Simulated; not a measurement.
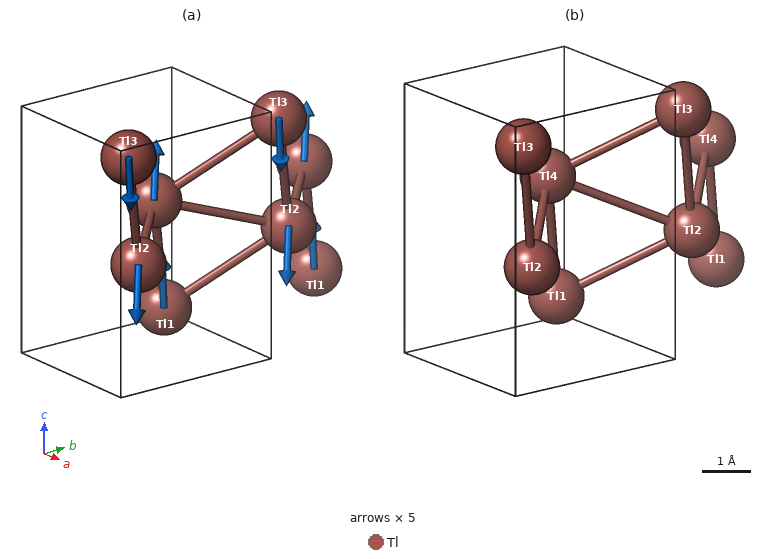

The structure of crystalline Tl (built on the alpha-gallium_64 type) (coarse preliminary run) before (left) and after (right) a relaxation, at one scale. The blue arrows give the displacements (the part carried along by the change of the cell is left out), magnified 5 times.

A ball-and-stick model of the cell of the calculation, repeated 1 × 2 × 1 with one cell outlined, seen slightly off an axis.

Case: alpha-gallium type (Cmce, No. 64).

Theory: DFT PBE, scalar-relativistic, plane waves, PAW. (plane-wave cutoff 420 eV; k-point mesh 4 × 4 × 4; occupations gaussian; smearing width 0.1 eV; no spin polarisation; cell and atoms relaxed; force threshold 0.04 eV/Å; at most 70 steps)

Summarise the run.

Answer. The largest moves relative to the cell, 0.26 Å, are those of Tl1, Tl2, Tl3 and Tl4. Tl2 goes roughly along [1 −1 −3]. The volume changes by +13.9 %, with a = b 5.218 → 5.192 Å (−0.5 %), c 5.310 → 5.796 Å (+9.2 %), γ 118.9° → 112.7°. Among the contacts that change: Tl1–Tl3 2.865 → 3.136 Å, Tl1–Tl3 (another image) 3.286 → 3.542 Å, Tl1–Tl4 3.181 → 3.272 Å, Tl1–Tl2 3.217 → 3.242 Å. The space group stays Cmce (No. 64). After 6 accepted moves (7 points after the start) the energy has fallen by 0.278 eV per cell of the calculation. Largest force component: 0.47 eV/Å at the start, 0.019 eV/Å at the end. Pressure: 3.65 GPa at the start and 0.01 GPa at the end. The SCF was repeated once at an unchanged geometry on a basis and grid sized afresh for the cell, which shifted the energy by 3.1 meV per cell of the calculation at most.

Cost: the PBE cell relaxation behind this (4 atoms in its input) took 37 s on one thread (processor not recorded). The program was a development build.
